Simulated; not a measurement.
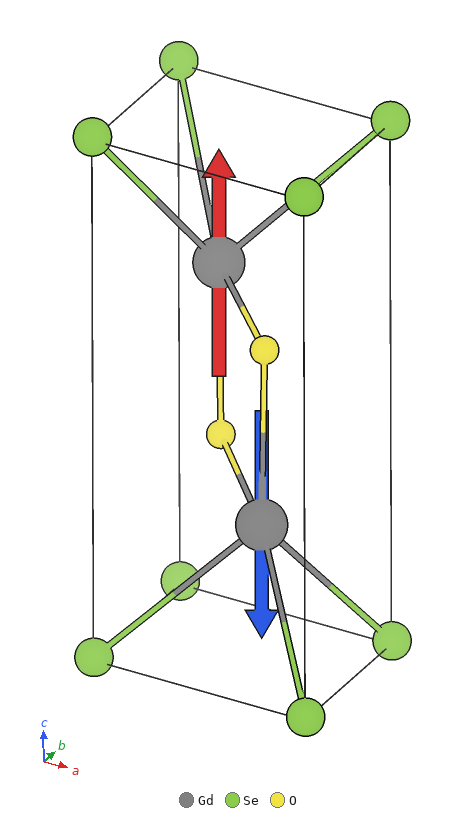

View slightly off an axis, drawn as a ball-and-stick model. Lines trace the edges of the cell (the run's own, in a reduced setting). Arrows are the site magnetic moments above 0.25 μB (those induced on non-metal atoms are left out); longer means larger, and red and blue are up and down (without spin-orbit coupling the axis itself is arbitrary).

This is the state reached for Gd2SeO2. Electronic-structure method: DFT r2SCAN, scalar-relativistic, plane waves, PAW. Parameters: plane-wave cutoff 500 eV, k-points about 0.24 Å⁻¹ apart, Gaussian smearing of 0.05 eV, collinear spins.

Read the magnetic state from the picture.

Answer. Antiferromagnetic (within this cell). Site moments: 1 Gd +6.8 μB and 1 Gd −6.9 μB. The net spin moment of the whole cell is 0.0 μB.

The structure comes from a structure type known for this compound. The cell was then strained or its atoms displaced on purpose. The program was used for an electronic-structure calculation on it.

The r2SCAN single point behind this (5 atoms in its input) took 3.2 min on 4 threads of Arm Neoverse V1, with a peak memory of 1.7 GiB. The host was shared, so the time is rough. The program was a development build.
